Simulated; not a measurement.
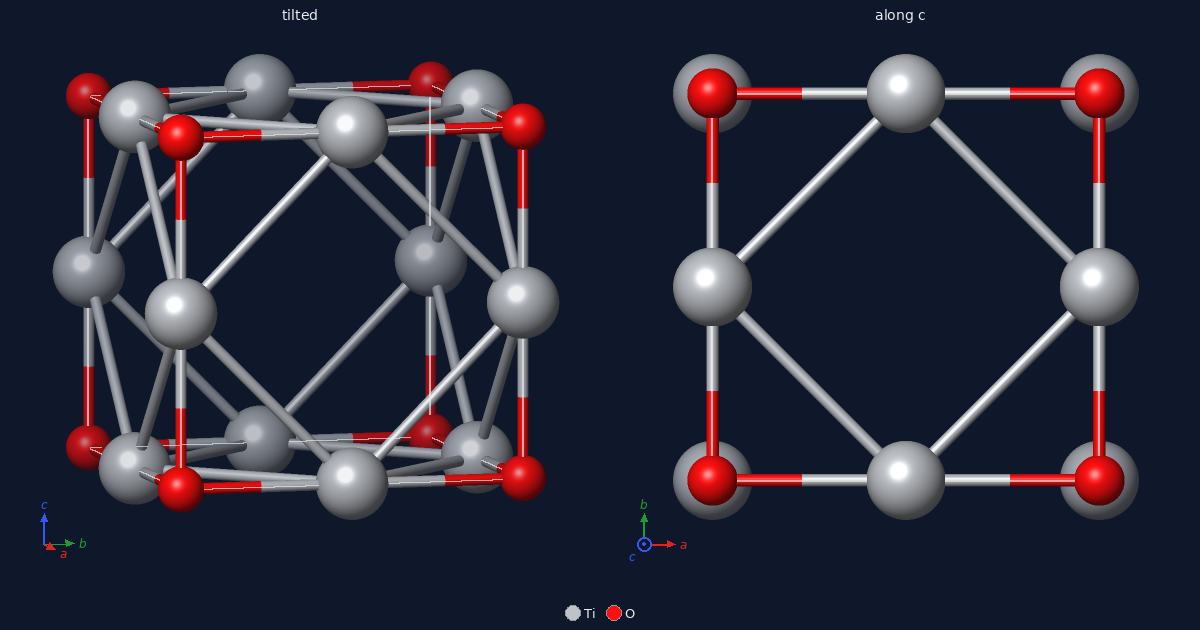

The structure above is drawn in ball-and-stick style and viewed slightly off an axis and along the c axis. The conventional unit cell is outlined; an atom on or near a face, edge or corner is repeated at each equivalent position. Cell: a = 4.06 Å, b = 4.06 Å, c = 4.06 Å, α = 90.00°, β = 90.00°, γ = 90.00°.

The structure comes from a random cell made by a generator, so it need not be a real form of the compound. Earlier steps of the study, as a rule a relaxation of our own, may have changed the cell and positions, so they can lie some per cent off the listed ones. The program was used for an electronic-structure calculation on it.

What can be read from this drawing?

Composition: Ti$_{3}$O. The lattice is primitive cubic and the space group Pm-3m (No. 221). The prototype is ReO₃ type. In the cell are 3 Ti, 1 O, which makes 1 formula unit. The Ti atoms are each bonded to eight Ti and two O (about 2.9 Å to Ti, 2.0 Å to O). About every O there are six Ti in an octahedral arrangement at about 2.0 Å. The bonds build a three-dimensional framework.

The numbers come from DFT PBE, scalar-relativistic, plane waves, PAW, using a plane-wave cutoff of 420 eV, 12×12×12 k-points, Gaussian smearing of 0.1 eV, no spin polarisation.

Metal or not?

No gap: in this calculation bands cross the Fermi level.

How charged are the atoms, by the Bader scheme?

Ti +0.57 e; O -1.72 e.

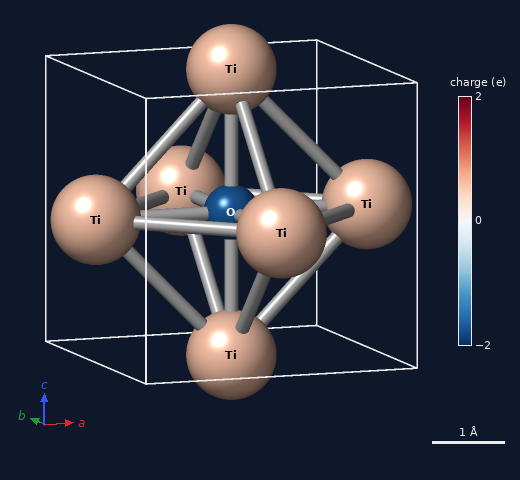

The atoms coloured by those charges. The run's cell of 4 atoms is drawn, so axes and origin can differ from the first picture.

Has the structure come to rest?

Yes. All forces vanish to within 0.01 eV/Å. The pressure is 0.0 GPa, close to zero.

The PBE single point behind this (4 atoms in its input) needed 48 s of wall time on one thread of Arm Neoverse V2, with a peak memory of 0.42 GiB. Launch command: `dft run input.yaml --threads 1 --pin off --max-ram 2560MiB --backend cpu --events-out ev --progress --plain --runs-dir out`. The host was shared, so the time is rough. The program was a development build.
